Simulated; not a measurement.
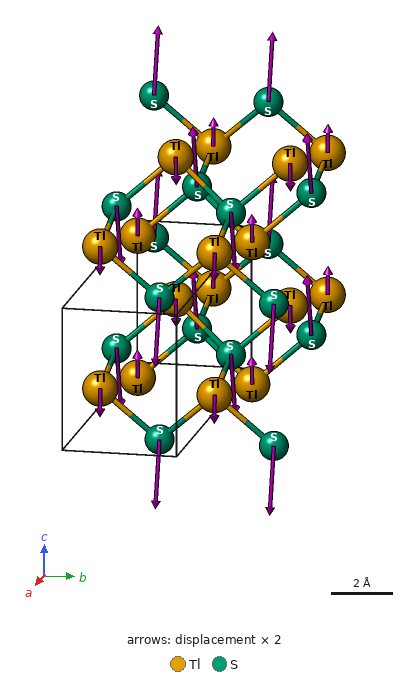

A relaxation of solid TlS (built on the GeS-62 type type). The starting structure is drawn; purple arrows show the displacements (the part carried along by the change of the cell is left out), magnified 2 times.

The picture is a ball-and-stick view of the cell of the calculation, repeated 1 × 2 × 2 with one cell outlined, seen slightly off an axis.

These are results of an electronic-structure code, DFT, PBEsol, plane waves, PAW, not measurements.

Input file:
```yaml
crystal:
  lattice:
    - [11.50816015, 0.0, 0.0]
    - [0.0, 3.84625469, 0.0]
    - [0.0, 0.0, 4.82831349]
  atoms:
    - { symbol: Tl, position: [0.87224634, 0.25, 0.36689105] }
    - { symbol: Tl, position: [0.12775366, 0.75, 0.63310895] }
    - { symbol: Tl, position: [0.62775366, 0.75, 0.86689105] }
    - { symbol: Tl, position: [0.37224634, 0.25, 0.13310895] }
    - { symbol: S, position: [0.65483072, 0.25, 0.51478817] }
    - { symbol: S, position: [0.34516928, 0.75, 0.48521183] }
    - { symbol: S, position: [0.84516928, 0.75, 0.01478817] }
    - { symbol: S, position: [0.15483072, 0.25, 0.98521183] }
kpoints:
  mp_grid: { grid: [2, 6, 4] }
hamiltonian:
  xc: pbesol
scf:
  occupations: { method: fermi_dirac, width: 0.03 }
relax:
  f_tol: 0.01
  cell: {}
  max_steps: 120
```

Run as
```bash
dft run input.yaml --threads 4 --pin off --max-ram 4608MiB --backend cpu --events-out ev --progress --plain --runs-dir out
```

> Describe the change and its energy.

Over 12 accepted moves (14 points after the start) the energy falls by 2.373 eV per cell of the calculation. Largest force component: 0.67 eV/Å at the start, 0.00021 eV/Å at the end. The pressure goes from 1.36 to −0.02 GPa. The line search rejected the trial step at point 9 of the run, counted from 0. At 1 point the geometry stayed and the basis and grid were re-selected for the new cell (energy shift of 2.3 meV per cell of the calculation at most each time). The largest moves relative to the cell, 1.16 Å, are those of S5, S6, S7 and S8. S7 goes roughly along −c. Largest moves by element: S 1.16 Å, Tl 0.49 Å. The volume changes by −11.9 %, with a 11.508 → 11.089 Å (−3.6 %), b 3.846 → 4.059 Å (+5.5 %), c 4.828 → 4.184 Å (−13.3 %). Among the contacts that change: Tl1–S8 3.738 → 2.772 Å, Tl1–S7 3.685 → 2.915 Å, Tl1–S7 (another image) 2.586 → 2.915 Å, Tl1–S5 2.602 → 2.772 Å. New near contacts form, among them: Tl1–S7 (3.69 → 2.91 Å), Tl1–S8 (3.74 → 2.77 Å), Tl2–S7 (3.74 → 2.77 Å), Tl2–S8 (3.69 → 2.91 Å). Among the angles between lasting bonds that change: Tl2–S6–Tl4 107.2° → 90.0°, Tl4–S6–Tl4 96.1° → 88.3°, S8–Tl2–S8 96.1° → 88.3°. The space group (tolerance 0.01 Å) goes from Pnma (No. 62) to Immm (No. 71). Cost: 53 s on 4 threads of Arm Neoverse V1, with other jobs on the host, peak memory 0.67 GiB.
